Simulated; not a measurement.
# Band-structure calculation, with input and output: CdTe

System: CdTe (4 atoms in the cell).
Method: DFT, PBE, plane waves, PAW, no spin polarisation.

The structure was built on a prototype by a generator. The geometry comes from this level: r2SCAN (a point of a series of strains). Figures and captions count atoms from 1; the log counts them from 0 in places.

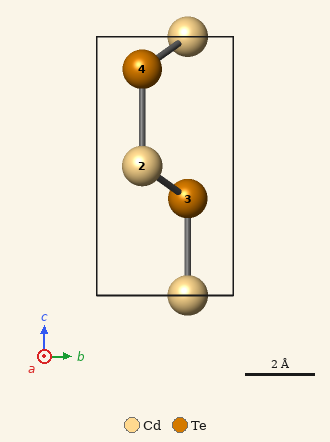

Figure 1. The structure as given in the input (ball-and-stick view of the cell of the calculation, along the a axis; atoms are numbered from 1 in the order of the input). Near neighbours in the crystal (not all of them lie inside the picture): Cd has 4 Te at 2.84 Å; Te has 4 Cd at 2.84 Å.

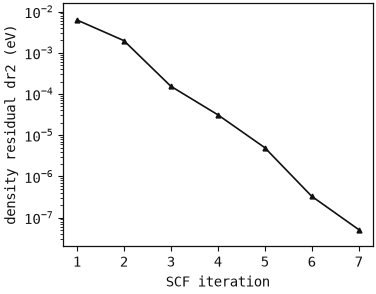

Figure 2. Convergence of the self-consistent field: density residual dr2 against the SCF iteration. The residual falls at every step.

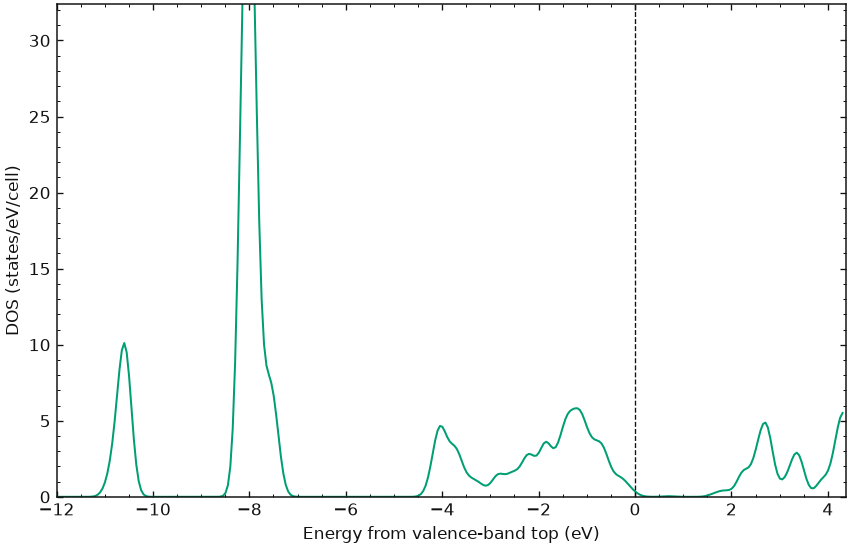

Figure 3. Density of states (the curve is built from the levels of the k mesh with Gaussians 0.3 eV wide, which also blur the band edges), with energies from the valence-band top. There is a gap of 0.70 eV on the k-point mesh. Small ripples come from the finite k-point mesh.

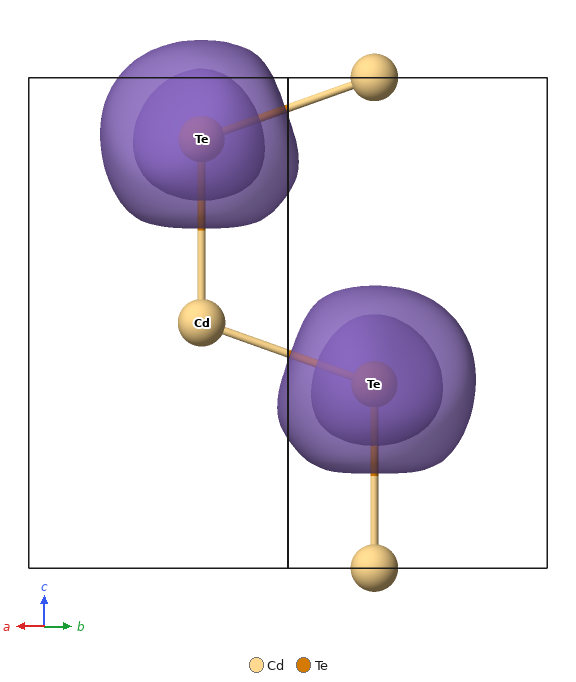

Figure 4. Isosurface of the ELF at 0.55 (purple), seen along [110]. Core shells and regions of very low density are left out. Sticks mark near contacts. The outline is the cell set on symmetry axes. Profiles from the grid: Cd–Te (2.84 Å): the ELF is about 0.50 at the midpoint. Core electrons are frozen (PAW), so the fields are smoothed inside the atomic spheres.

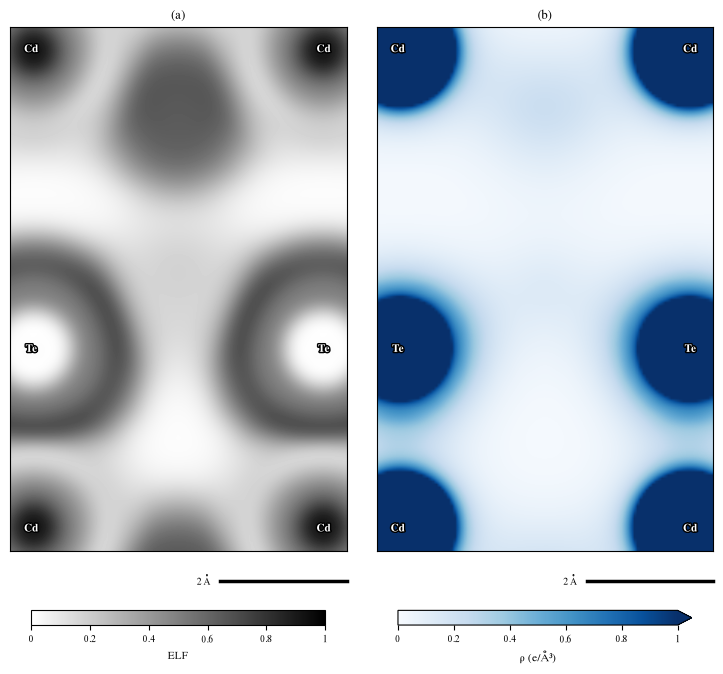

Figure 5. (a) electron localisation function; (b) valence charge density (pseudo) on the (100) plane of the conventional cell. The section cuts through Cd and Te sites. Cd–Te (2.84 Å): ρ is about 0.33 e/Å³ halfway; the ELF peaks at about 0.65 in the valence shell of Te, 1.2 Å from its nucleus, and drops to about 0.15 between the two atoms. Away from the nuclei the density in this plane falls to 0.01 e/Å³ at its lowest. The strong features right at Cd lie inside the PAW spheres (semicore, d or f shells) and say nothing about bonding.

The input and output of the run follow.

Input
```yaml
crystal:
  lattice:
    - [4.6341083853, 0.0, 0.0]
    - [-2.3170541926, 4.0132555856, 0.0]
    - [0.0, 0.0, 7.5963141233]
  atoms:
    - { symbol: Cd, position: [0.3333333333, 0.6666666667, 0.000265569] }
    - { symbol: Cd, position: [0.6666666667, 0.3333333333, 0.500265569] }
    - { symbol: Te, position: [0.3333333333, 0.6666666667, 0.374734431] }
    - { symbol: Te, position: [0.6666666667, 0.3333333333, 0.874734431] }
kpoints:
  mp_grid: { grid: [6, 6, 4] }
  band_path:
    path:
      - [0.0, 0.0, 0.0]
      - [0.5, 0.0, 0.0]
      - [0.3333333333, 0.3333333333, 0.0]
      - [0.0, 0.0, 0.5]
      - [0.5, 0.0, 0.5]
      - [0.3333333333, 0.3333333333, 0.5]
    npoints: 1
hamiltonian:
  xc: pbe
scf:
  occupations: { method: fermi_dirac, width: 0.02 }
  n_extra_bands: 5
output:
  forces: true
  stress: true
  eigenvalues: true
  write_density: true
  write_potential: true
  elf: true
  volumetric_format: npy
```

Command:
```bash
dft run input.yaml --threads 2 --pin off --max-ram 2211MiB --backend cpu --events-out ev --progress --plain --runs-dir out
```

The program's output
```
scf.n_extra_bands = 5 over 36 filled bands (N_el = 72.0): the run solves 41 bands
Engine: dft, aarch64-unknown-linux-gnu
Pseudopotentials: kind: paw
Pseudopotential: Cd, paw, valence charge 20, recommended cutoff 420 eV (normal), Cd.paw
Pseudopotential: Te, paw, valence charge 16, recommended cutoff 420 eV (normal), Te.paw
Functional definition: PBE
  parameter kappa = 0.804
  parameter beta = 0.06672455060314922
  exchange = pbe_x(kappa = kappa, mu = beta*pi^2/3)
  correlation = pbe_c(beta = beta)
Crystal: 4 atoms, lattice volume = 141.275 Å³
Basis set: ecut = 420 eV, 2779 PW (Γ), exchange–correlation on 64×64×108 points (8 copies of the dense FFT grid, shifted against one another)
Bands: 41, of which v1, the nominal top of the filled ones, is band 36 counted from 1 (35 counted from 0)
Symmetry: 12 space group operations
Space group: P63mc (ITA 186), of the structure as read, at distance tolerance 5.2e-5 Å
k-points: 21 of 144 (time reversal used)
Non-local potential: Cd, projectors of the file, l = 0: 3, l = 1: 2, l = 2: 2, l = 3: 1
Non-local potential: Te, projectors of the file, l = 0: 2, l = 1: 2, l = 2: 2, l = 3: 2
PAW form: soft (Blöchl's): semilocal exchange-correlation on the pseudo side does not see the compensation charge
PAW one-centre angular grid: Cd, 590 points (default); XC on 64 Gauss nodes
PAW one-centre angular grid: Te, 590 points (default); XC on 64 Gauss nodes
Initial density: superposition of atomic densities (neutral atoms: chi_scale 0, normalization atom), corrected by the library's trained network
Initial wavefunctions: pseudopotential atomic-orbital guess
Functional: x = pbe(κ = 0.804, μ = 0.2195149727645171), c = pbe(β = 0.06672455060314922)
SCF iter   1: F=—  HF=-30470.647449 eV  |F-HF|=—  |Δ(HF+E_count)|=         —  Δρ=1.33e-3  dr2=6.24e-3  ethr=1.77e-3  ⟨swp⟩=7.4  Hψ=3313  notcnv=0
preconditioner: auto → Resta (q_TF=auto, 2.438 Å⁻¹)  ε∞=4.3  [insulator: Δε(μ)=0.673 eV  Ē_g=10.296 eV  σ=0.020 eV  W_gap=1.00  n_scr=34 (ndim 8)  ℏωp=18.7 eV  f_vac=0.200  D(μ)=0.00/eV (n_scr^D=0)  ε∞_Penn≈4.3]
SCF iter   2: F=—  HF=-30470.646998 eV  |F-HF|=—  |Δ(HF+E_count)|=   4.51e-4  Δρ=7.82e-4  dr2=1.97e-3  ethr=8.67e-6  ⟨swp⟩=2.0  Hψ=1491  notcnv=0  defer=20
SCF iter   3: F=—  HF=-30470.646840 eV  |F-HF|=—  |Δ(HF+E_count)|=   1.58e-4  Δρ=3.86e-4  dr2=1.54e-4  ethr=2.73e-6  ⟨swp⟩=2.0  Hψ=1304  notcnv=0  defer=20
SCF iter   4: F=—  HF=-30470.646834 eV  |F-HF|=—  |Δ(HF+E_count)|=   6.12e-6  Δρ=1.15e-4  dr2=3.13e-5  ethr=2.14e-7  ⟨swp⟩=2.0  Hψ=1485  notcnv=0  defer=20
SCF iter   5: F=—  HF=-30470.646877 eV  |F-HF|=—  |Δ(HF+E_count)|=   4.38e-5  Δρ=3.99e-5  dr2=4.98e-6  ethr=4.35e-8  ⟨swp⟩=2.0  Hψ=1220  notcnv=0  defer=20
SCF iter   6: F=—  HF=-30470.646884 eV  |F-HF|=—  |Δ(HF+E_count)|=   6.78e-6  Δρ=1.21e-5  dr2=3.29e-7  ethr=6.91e-9  ⟨swp⟩=2.0  Hψ=1219  notcnv=0  defer=20
SCF iter   7: F=-30470.646885 eV  HF=-30470.646885 eV  |F-HF|=4.59e-8  |Δ(HF+E_count)|=   7.13e-7  Δρ=5.64e-6  dr2=5.12e-8  ethr=1.39e-10  ⟨swp⟩=14.4  Hψ=6185  notcnv=0
SCF 1 converged in 7 iterations: F = -30470.646885 eV  dr2 = 5.12e-8
  greatest PAW one-centre occupation: 1.000 electrons in one spin orbital (limit 2), on the Cd atom at site 1 (counted from 0), in its partial waves of l = 0
NSCF: frozen V_eff on 6 k-points
SCF converged after 7 iterations
Free energy (F): -30470.646885 eV
Harris-Foulkes:  -30470.646885 eV  (|F-HF|=4.59e-8)
Internal energy: -30470.646885 eV  (E = F + TS)
E sigma→0 (E₀):  -30470.646885 eV
Fermi energy:    7.318715 eV
--- Per-component energies (eV) ---
  E_band       = -1609.817199
  E_kinetic    = 1370.121405
  E_local      = -11022.270033  (includes V_loc(G=0)·N_el)
  E_nonlocal   = -553.461328
  E_hartree    = 5544.074474
  E_xc         = -601.501315
  E_vxc        = -650.784605  (∫ρ·V_xc dr)
  E_paw        = -17491.995860  (= ΣΔE_a)
  E_vpaw       = -1841.580204  (= ΣTr[D̂ρ^β])
  E_aug_tail   = -0.000338  (compensation charges beyond the density's cutoff)
  E_ewald      = -7715.613889
  E_smearing   = -0.000000  (= −TS)
  E_closure    = 0.000000  (closes the sum)
  Σ components = -30470.646885   (vs F -30470.646885, Δ=0.00e0)
--- Forces (eV/Å), atoms counted from 1 ---
  atom   1  Cd    -0.00000000    -0.00000000     0.00094954
  atom   2  Cd     0.00000000     0.00000000     0.00094954
  atom   3  Te    -0.00000000    -0.00000000    -0.00095312
  atom   4  Te     0.00000000     0.00000000    -0.00095312
  max |Σ_I F_I| component: 7.17e-6 eV/Å
--- Stress (GPa, compression-positive) ---
        0.989805      -0.000000       0.000000
       -0.000000       0.989805       0.000000
        0.000000       0.000000       1.003501
  P = ⅓ Tr σ = 0.9944 GPa (9.944 kbar)
--- Band table (eV; the first three rows and the last of 21) ---
  k-point 0: bands = ["-95.0874", "-95.0874", "-56.1500", "-56.1500", "-56.1500", "-56.1500", "-56.1500", "-56.1499", "-28.9886", "-28.9886", "-28.9863", "-28.9863", "-28.9862", "-28.9862", "-28.9800", "-28.9800", "-28.9798", "-28.9798", "-4.0233", "-3.6582", "-1.2105", "-1.2049", "-1.2049", "-1.1623", "-1.1623", "-0.9937", "-0.9937", "-0.9646", "-0.9646", "-0.6546", "2.7322", "6.2206", "6.2206", "6.8981", "6.9635", "6.9635", "7.6596", "8.5834", "11.5327", "11.5327", "11.7512"]
  k-point 1: bands = ["-95.0874", "-95.0874", "-56.1500", "-56.1500", "-56.1500", "-56.1500", "-56.1500", "-56.1499", "-28.9886", "-28.9886", "-28.9863", "-28.9863", "-28.9862", "-28.9862", "-28.9800", "-28.9800", "-28.9798", "-28.9798", "-3.9682", "-3.7089", "-1.1998", "-1.1998", "-1.1705", "-1.1697", "-1.1697", "-0.9885", "-0.9885", "-0.9679", "-0.9679", "-0.7994", "3.1928", "5.7158", "6.3178", "6.3178", "6.8409", "6.8409", "8.6215", "8.7026", "11.5290", "11.6450", "11.6450"]
  k-point 2: bands = ["-95.0874", "-95.0874", "-56.1500", "-56.1500", "-56.1500", "-56.1500", "-56.1499", "-56.1499", "-28.9886", "-28.9886", "-28.9863", "-28.9863", "-28.9863", "-28.9863", "-28.9799", "-28.9799", "-28.9799", "-28.9799", "-3.8364", "-3.8364", "-1.1859", "-1.1859", "-1.1859", "-1.1859", "-1.0320", "-1.0320", "-0.9773", "-0.9773", "-0.9773", "-0.9773", "4.3091", "4.3091", "6.5669", "6.5669", "6.5669", "6.5669", "8.9434", "8.9434", "11.9732", "11.9732", "11.9732"]
  k-point 20: bands = ["-95.0874", "-95.0874", "-56.1500", "-56.1500", "-56.1500", "-56.1500", "-56.1499", "-56.1499", "-28.9884", "-28.9884", "-28.9863", "-28.9863", "-28.9862", "-28.9862", "-28.9798", "-28.9798", "-28.9797", "-28.9797", "-3.5702", "-3.5702", "-1.1174", "-1.1174", "-1.1132", "-1.1132", "-0.9936", "-0.9936", "-0.9905", "-0.9905", "-0.5177", "-0.5177", "2.8642", "2.8642", "4.6406", "4.6406", "5.8714", "5.8714", "9.8402", "9.8402", "12.0273", "12.0273", "12.5140"]
```

File rho_z.tsv
```
# z_ang	rho[e/angstrom^3]
# format = dft-planar-average/11
# lattice	4.634108385	-0.000000000	0.000000000
# lattice	-2.317054193	4.013255586	0.000000000
# lattice	0.000000000	0.000000000	7.596314123
# sites	4
# site	48	0.000000000	2.675503724	0.002017346
# site	48	2.317054193	1.337751862	3.800174407
# site	52	0.000000000	2.675503724	2.846600451
# site	52	2.317054193	1.337751862	6.644757512
0.000000	1.219909e0
0.140672	1.108407e0
0.281345	8.709601e-1
0.422017	5.943801e-1
0.562690	3.591967e-1
0.703362	2.029110e-1
0.844035	1.186307e-1
0.984707	7.929304e-2
1.125380	6.230712e-2
1.266052	5.696209e-2
1.406725	5.894915e-2
1.547397	6.691147e-2
1.688070	8.062635e-2
1.828742	1.008857e-1
1.969415	1.283826e-1
2.110087	1.724983e-1
2.250760	2.593158e-1
2.391432	4.063318e-1
2.532105	5.936285e-1
2.672777	7.683248e-1
2.813450	8.735563e-1
2.954122	8.854162e-1
3.094795	8.373990e-1
3.235467	8.074957e-1
3.376140	8.651688e-1
3.516812	1.013109e0
3.657485	1.169421e0
3.798157	1.219909e0
3.938830	1.108407e0
4.079502	8.709601e-1
4.220175	5.943801e-1
4.360847	3.591967e-1
4.501519	2.029110e-1
4.642192	1.186307e-1
4.782864	7.929304e-2
4.923537	6.230712e-2
5.064209	5.696209e-2
5.204882	5.894915e-2
5.345554	6.691147e-2
5.486227	8.062635e-2
5.626899	1.008857e-1
5.767572	1.283826e-1
5.908244	1.724983e-1
6.048917	2.593158e-1
6.189589	4.063318e-1
6.330262	5.936285e-1
6.470934	7.683248e-1
6.611607	8.735563e-1
6.752279	8.854162e-1
6.892952	8.373990e-1
7.033624	8.074957e-1
7.174297	8.651688e-1
7.314969	1.013109e0
7.455642	1.169421e0
```

File v_z.tsv
```
# z_ang	v_es[eV]	v_tot[eV]
# format = dft-planar-average/11
# xc	pbe
# density_cutoff_ev	1680
# datasets	Cd=:simpson_from_first_knot:soft	Te=:simpson_from_first_knot:soft
# lattice	4.634108385	-0.000000000	0.000000000
# lattice	-2.317054193	4.013255586	0.000000000
# lattice	0.000000000	0.000000000	7.596314123
# sites	4
# site	48	0.000000000	2.675503724	0.002017346
# site	48	2.317054193	1.337751862	3.800174407
# site	52	0.000000000	2.675503724	2.846600451
# site	52	2.317054193	1.337751862	6.644757512
0.000000	2.939037e0	-7.723592e0
0.140672	3.948726e0	-6.221388e0
0.281345	4.870935e0	-4.652609e0
0.422017	5.775971e0	-2.988541e0
0.562690	6.720579e0	-1.227655e0
0.703362	7.719457e0	6.018737e-1
0.844035	8.733947e0	2.383904e0
0.984707	9.625424e0	3.889182e0
1.125380	1.023246e1	4.814446e0
1.266052	1.055549e1	5.159495e0
1.406725	1.066884e1	5.159751e0
1.547397	1.056733e1	4.894828e0
1.688070	1.021913e1	4.284083e0
1.828742	9.492393e0	3.119474e0
1.969415	8.436205e0	1.535162e0
2.110087	7.481498e0	1.362552e-2
2.250760	7.006569e0	-1.083194e0
2.391432	7.100100e0	-1.617110e0
2.532105	7.565480e0	-1.717159e0
2.672777	7.997427e0	-1.764342e0
2.813450	7.867069e0	-2.315696e0
2.954122	6.898750e0	-3.667814e0
3.094795	5.331751e0	-5.560036e0
3.235467	3.679150e0	-7.421714e0
3.376140	2.424837e0	-8.751058e0
3.516812	1.873064e0	-9.256695e0
3.657485	2.106868e0	-8.866912e0
3.798157	2.939037e0	-7.723592e0
3.938830	3.948726e0	-6.221388e0
4.079502	4.870935e0	-4.652609e0
4.220175	5.775971e0	-2.988541e0
4.360847	6.720579e0	-1.227655e0
4.501519	7.719457e0	6.018737e-1
4.642192	8.733947e0	2.383904e0
4.782864	9.625424e0	3.889182e0
4.923537	1.023246e1	4.814446e0
5.064209	1.055549e1	5.159495e0
5.204882	1.066884e1	5.159751e0
5.345554	1.056733e1	4.894828e0
5.486227	1.021913e1	4.284083e0
5.626899	9.492393e0	3.119474e0
5.767572	8.436205e0	1.535162e0
5.908244	7.481498e0	1.362552e-2
6.048917	7.006569e0	-1.083194e0
6.189589	7.100100e0	-1.617110e0
6.330262	7.565480e0	-1.717159e0
6.470934	7.997427e0	-1.764342e0
6.611607	7.867069e0	-2.315696e0
6.752279	6.898750e0	-3.667814e0
6.892952	5.331751e0	-5.560036e0
7.033624	3.679150e0	-7.421714e0
7.174297	2.424837e0	-8.751058e0
7.314969	1.873064e0	-9.256695e0
7.455642	2.106868e0	-8.866912e0
```

Results in brief

- outcome: converged
- space group (tolerance 0.01 Å): P6₃mc (186)
- electrons treated: 72
- free energy: −30470.6469 eV
- Fermi energy: 7.319 eV
- band gap: 0.70 eV
- pressure: 0.99 GPa
- largest force (length of the vector): 0.001 eV/Å
- hardware: 2 threads of Arm Neoverse N1, 98 GiB of memory available, shared host
- wall time: 15 s (CPU time 29 s)
- peak memory: 0.4 GiB

Spin-orbit coupling is left out, which matters for Te.
